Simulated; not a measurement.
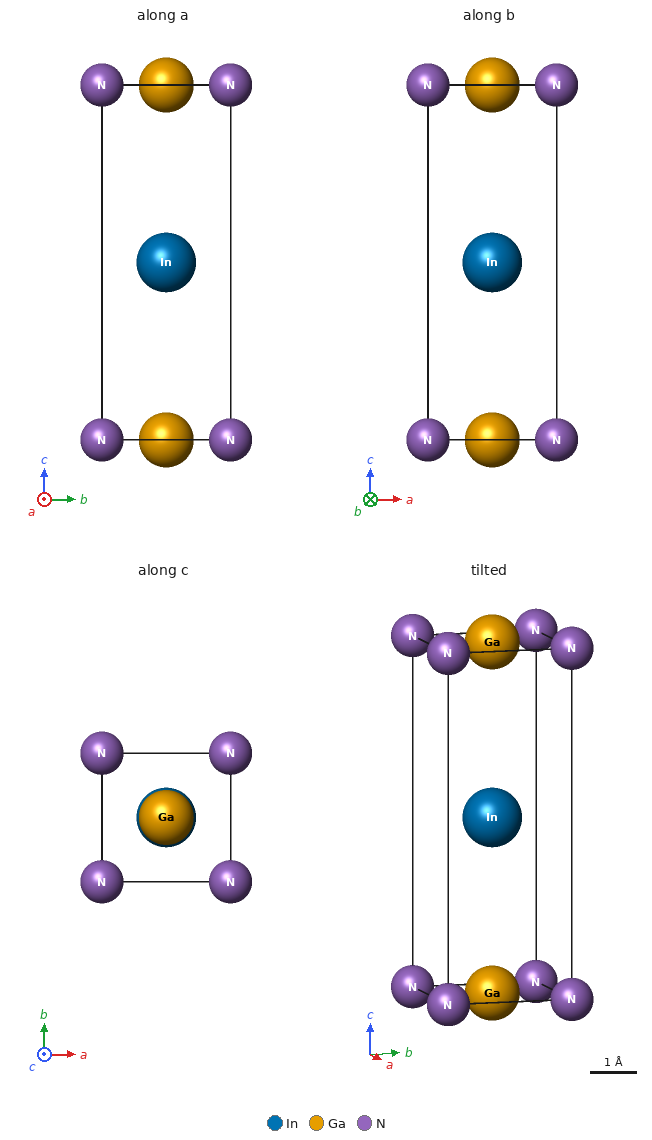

Structure drawing (spheres-only), viewed along the a axis, along the b axis, along the c axis and slightly off an axis. The edges of the conventional unit cell are marked.

Lattice parameters: a = 2.8467 Å, b = 2.8467 Å, c = 7.8562 Å, α = 90.000°, β = 90.000°, γ = 90.000°.

> Transcribe the picture into a CIF in P1 with every atom of the cell.

```cif
data_structure
_symmetry_space_group_name_H-M 'P 1'
_symmetry_Int_Tables_number 1
_cell_length_a 2.8467
_cell_length_b 2.8467
_cell_length_c 7.8562
_cell_angle_alpha 90.000
_cell_angle_beta 90.000
_cell_angle_gamma 90.000
_cell_volume 63.66
loop_
_atom_site_label
_atom_site_type_symbol
_atom_site_fract_x
_atom_site_fract_y
_atom_site_fract_z
_atom_site_occupancy
In1 In 0.5000 0.5000 0.5000 1
Ga1 Ga 0.5000 0.5000 0.0000 1
N1 N 0.0000 0.0000 0.0000 1
```

The structure was taken from a random cell made by a generator, so it need not be a real form of the compound. Earlier steps of the study, as a rule a relaxation of our own, may have changed the cell and positions, so they can lie some per cent off the listed ones. It was run through an electronic-structure code as a DFT input.

The PBE single point behind this (3 atoms in its input) took 14 s (wall time) on one thread of Intel Xeon at 2.5 GHz (Skylake/Cascade Lake), with a peak memory of 0.38 GiB. Launch command: `dft run input.yaml --threads 1 --pin off --max-ram 2560MiB --backend cpu --events-out ev --progress --plain --runs-dir out`. The host was shared, and the program was a development build.
